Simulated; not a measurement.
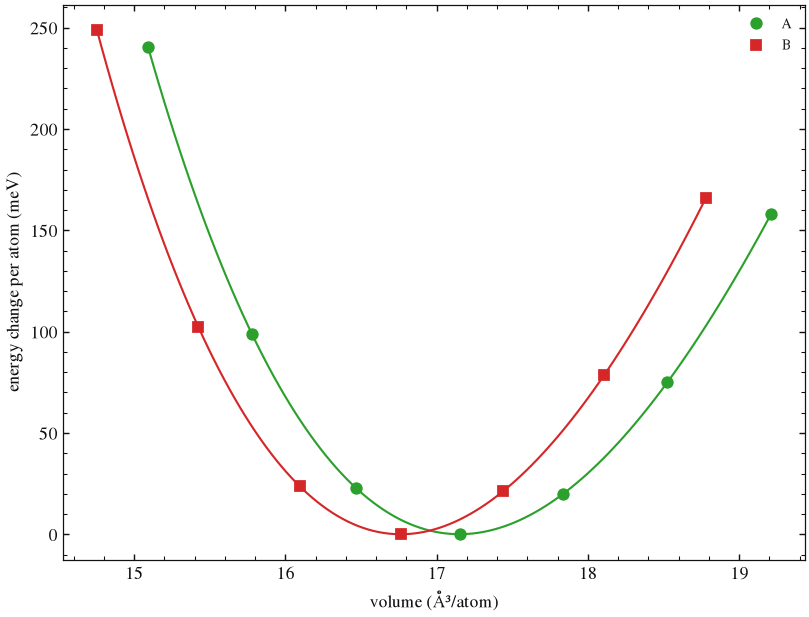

The figure compares two calculations of the energy against volume, each curve from its own zero. The first is for W, space group P6/mmm (No. 191).

The cell holds 3 atoms.

How it was computed, with an electronic-structure code: plane-wave DFT, scalar-relativistic PAW made under PBE with cores redone for the functional, no dispersion; the given relaxed cell is scaled uniformly, energy at zero smearing counts from the unscaled cell, pressure at the given Fermi-Dirac smearing is positive in compression. Level: RPBE, no spin polarisation.

wave cutoff 420 eV; smearing width 0.1 eV; k mesh 9×9×13.

In the second, the level changes from RPBE to BLYP, each curve being scaled from that level's own relaxed cell.

**Which of A and B is the second calculation, and what did the change do?**

A. The equilibrium volume rises from 16.76 to 17.15 Å³/atom (+2.3 %) and the bulk modulus falls from 266 to 249 GPa (−6.4 %).

V0 and the bulk modulus come from third-order Birch–Murnaghan fits.

Run times: 14 timed runs behind this (inputs of 3 atoms) took 2 to 8.9 s of wall time each (median 4 s), on 2 threads of AMD EPYC 7R43 (Zen 3) or Intel Xeon Platinum 8488C (Sapphire Rapids). The hosts were shared, and the program was a development build.
